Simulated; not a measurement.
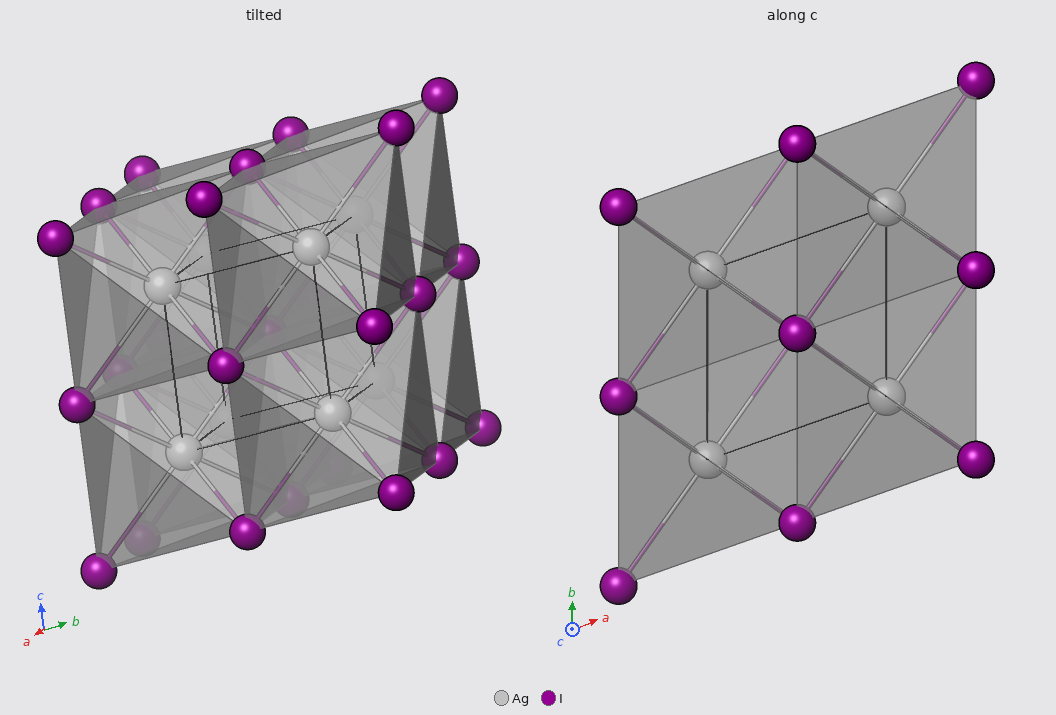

Polyhedral drawing of the structure, looking slightly off an axis and along the c axis. The wireframe shows the simulation cell. A few atoms beyond the faces are included.

Input used:
```yaml
crystal:
  lattice:
    - [0.0, 3.0625533078, 3.0625533078]
    - [3.0625533078, 0.0, 3.0625533078]
    - [3.0625533078, 3.0625533078, 0.0]
  atoms:
    - { symbol: Ag, position: [0.0, 0.0, 0.0] }
    - { symbol: I, position: [0.5, 0.5, 0.5] }
kpoints:
  mp_grid: { grid: [6, 6, 6] }
  band_path:
    path:
      - [0.0, 0.0, 0.0]
      - [0.5, 0.0, 0.5]
      - [0.625, 0.25, 0.625]
      - [0.375, 0.375, 0.75]
      - [0.5, 0.5, 0.5]
      - [0.5, 0.25, 0.75]
      - [0.0, 0.0, 0.5]
      - [0.0, 0.5, 0.5]
    npoints: 1
hamiltonian:
  xc: r2scanh
scf:
  occupations: { method: fixed }
  n_extra_bands: 4
output:
  forces: true
  stress: true
  eigenvalues: true
  write_density: true
  write_potential: true
  elf: true
  volumetric_format: npy
```
Run as:
```sh
dft run input.yaml --threads 2 --pin off --max-ram 2211MiB --backend cpu --events-out ev --progress --plain --runs-dir out
```

The calculation used an electronic-structure code, DFT, r2SCANh, plane waves, PAW, with a basis cut at 500 eV, k-point mesh 6×6×6, no spin polarisation.

Is it conducting or gapped at this level?

A semiconductor at this level, with a gap of 1.85 eV, indirect; the smallest direct gap is 3.63 eV.

Would the cell expand or shrink if it could?

The computed pressure is 0.1 GPa, close to zero.

Provenance: a structure type filled with these elements by a generator (whether the compound takes this form wasn't checked). Earlier steps of the study may have refined or changed the cell and positions. It was run through an electronic-structure code as a DFT input.

Run time: the r2SCANh single point behind this (2 atoms in its input) took 3.5 min of wall time on 2 threads of Arm Neoverse N1, with a peak memory of 1.6 GiB. The host was shared with other jobs. The program was a development build.
